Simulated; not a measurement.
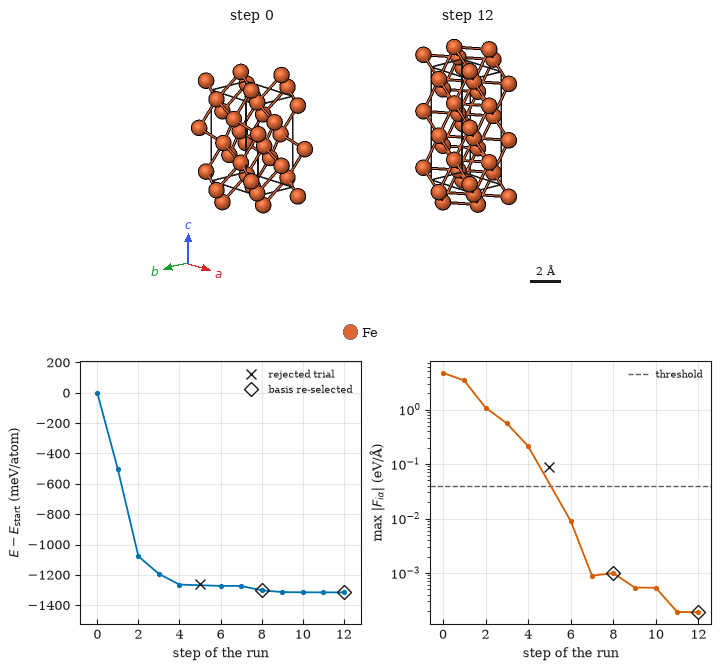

First and last geometry of a relaxation of solid Fe (built on the iodine_64 type) (coarse preliminary run), with the history of the run. The picture is a ball-and-stick view of the conventional cell (2 times the calculation's cell), seen from a free direction. Lengths and directions refer to the drawn axes.

Case: iodine type (Cmce, No. 64).

Method: DFT PBE, scalar-relativistic, plane waves, PAW. Settings: plane-wave cutoff 420 eV; k-point mesh 6 × 6 × 4; occupations gaussian; smearing width 0.1 eV; collinear spin; cell and atoms relaxed; force threshold 0.04 eV/Å; at most 70 steps.

### What do the curves and the structures tell?

It converged. The largest moves relative to the cell, 0.29 Å, are those of Fe atoms. Cell: a 4.799 → 4.015 Å (−16.3 %), b 3.172 → 2.818 Å (−11.2 %), c 6.470 → 8.042 Å (+24.3 %). Volume −7.6 %. Near-neighbour distances that change, for instance: Fe–Fe 1.788 → 2.455 Å, Fe–Fe 2.876 → 2.452 Å, Fe–Fe 2.687 → 2.455 Å, Fe–Fe 2.340 → 2.455 Å. Bond angles that change, for instance: Fe–Fe–Fe 81.6° → 110.0°, Fe–Fe–Fe 87.9° → 70.0°, Fe–Fe–Fe 85.3° → 70.0°. The space group (tolerance 0.01 Å) goes from Cmce (No. 64) to I4/mmm (No. 139). The energy falls by 1316 meV per atom in 9 accepted moves (12 points after the start). The largest force component goes from 4.7 to 0.00019 eV/Å. Pressure: 16.76 GPa at the start and 0.04 GPa at the end. The line search rejected the trial step at point 5 of the run, counted from 0. The SCF was repeated twice at an unchanged geometry on a basis and grid sized afresh for the cell, which shifted the energy by 29.1 meV per atom at most. The run took about 2.7 core-minutes on a shared host.

```tsv
step	E − E(0), meV/atom	largest force component, eV/Å	pressure, GPa	volume, Å³/atom	note
0	0.00	4.7028	16.76	12.311	
1	-503.85	3.4073	13.83	12.049	
2	-1077.88	1.0821	-1.87	12.090	
3	-1193.83	0.5576	-3.39	11.832	
4	-1264.09	0.2122	0.41	11.263	
5	-1258.08	0.0889	-2.56	11.244	rejected
6	-1273.00	0.0090	0.10	11.191	
7	-1273.19	0.0009	-0.18	11.202	
8	-1302.26	0.0010	3.44	11.202	same geometry, new basis
9	-1313.74	0.0005	2.31	11.247	
10	-1315.12	0.0005	-1.50	11.452	
11	-1315.54	0.0002	-0.02	11.373	
12	-1315.77	0.0002	0.04	11.373	same geometry, new basis
```
